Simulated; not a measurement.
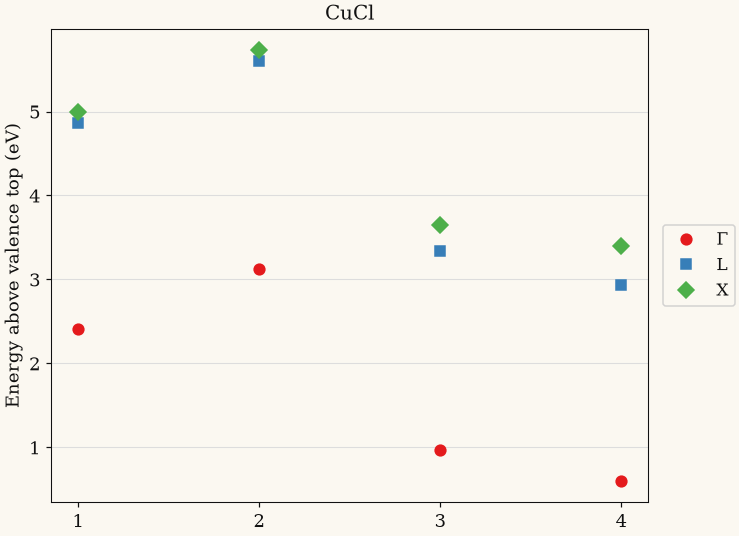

Lowest conduction level at each named k point, counted from the valence-band top at Γ, by several methods on one cell of zincblende CuCl, space group F-43m (No. 216), 2 atoms in the primitive cell, relaxed with r2SCAN; cubic a = 5.358 Å. All runs are without spin-orbit coupling and carry no moments.

> Which column is which method? They are HSE06, PBE, PBE0 and r2SCAN.

1 is HSE06; 2 is PBE0; 3 is r2SCAN; 4 is PBE.

| method | program | Γ (eV) | L (eV) | X (eV) |
| --- | --- | --- | --- | --- |
| PBE | unnamed code | 0.60 | 2.93 | 3.40 |
| r2SCAN | unnamed code | 0.97 | 3.34 | 3.65 |
| HSE06 | unnamed code | 2.41 | 4.86 | 5.00 |
| PBE0 | unnamed code | 3.12 | 5.60 | 5.73 |

> Does HSE06 shift these levels rigidly from PBE?

The shifts are +1.81 eV at Γ, +1.93 eV at L and +1.60 eV at X, and at points that aren't plotted +1.72 eV (U) and +1.68 eV (W): over the named points that both runs hold, a spread of 0.33 eV on a mean of 1.75 eV, so one shift describes them only roughly.

Settings. PBE: built-in PAW set, 8×8×8 k mesh, 420 eV cutoff, Fermi-Dirac smearing of 0.02 eV. r2SCAN: built-in PAW set, 8×8×8 k mesh, 500 eV cutoff, fixed occupations. HSE06: built-in PAW set, 6×6×6 k mesh, 420 eV cutoff, fixed occupations. PBE0: built-in PAW set, 6×6×6 k mesh, 420 eV cutoff, fixed occupations.

These are four of the 7 methods that were run on this cell. r2SCAN, HSE06 and PBE0: the PAW data sets were made with another functional. LDA, GGA and most meta-GGA functionals understate gaps. HSE06 and PBE0: the k mesh is thin for exact exchange.

Wall-clock times with 2 atoms in the input: PBE single point, 1.3 s; r2SCAN single point, 2.6 s; PBE0 single point, 19 s; HSE06 single point, 26 s. They ran on 4 threads of Arm Neoverse V1 or Arm Neoverse V2. Launch command of the longest: `dft run input.yaml --threads 4 --pin off --max-ram 4608MiB --backend cpu --events-out ev --progress --plain --runs-dir out`. Each time covers all that its run computed. The hosts were shared with other jobs. The program was a development build.
